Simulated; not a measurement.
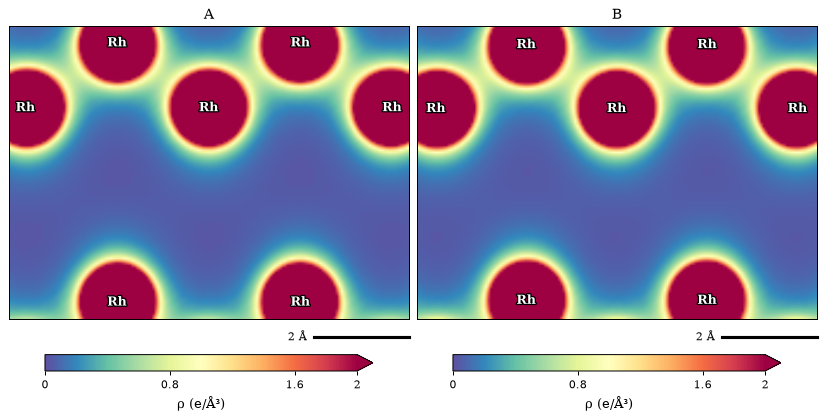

Rh. The valence pseudo-density of two cells that differ in size, on the (011̄) plane of each (indices in the axes of the calculation cell), at one length scale and on one colour scale: A has 20.4 Å³ an atom and B 19.6.

Theory: DFT, r2SCAN, plane waves (500 eV) with PAW, scalar-relativistic.

The density is the valence pseudo-density of a PAW calculation; it isn't the true density close to the nuclei.

The larger cell:

```
CELL_PARAMETERS angstrom
0.00000 2.73239 2.73239
2.73239 0.00000 2.73239
2.73239 2.73239 0.00000
ATOMIC_POSITIONS crystal
Rh 0.12500 0.12500 0.12500
Rh 0.87500 0.87500 0.87500
```

The smaller cell: a = 3.812 Å, b = 3.812 Å, c = 3.812 Å, α = 60.00°, β = 60.00°, γ = 60.00°.

### What does the compression do to the bonding and the properties?

From the larger cell to the smaller, the shortest Rh–Rh contact goes from 2.37 to 2.33 Å, and the density at its midpoint from 0.7 to 0.74 e/Å³; the pressure goes from −0.1 to 6 GPa.

Of two timed runs behind this (r2SCAN equation of state; inputs of 2 atoms), the shorter took 8.3 s of wall time and the longer 8.5 s, on one thread of Intel Xeon Platinum 8259CL (Skylake/Cascade Lake). The hosts were shared, so the times are rough. The program was a development build.
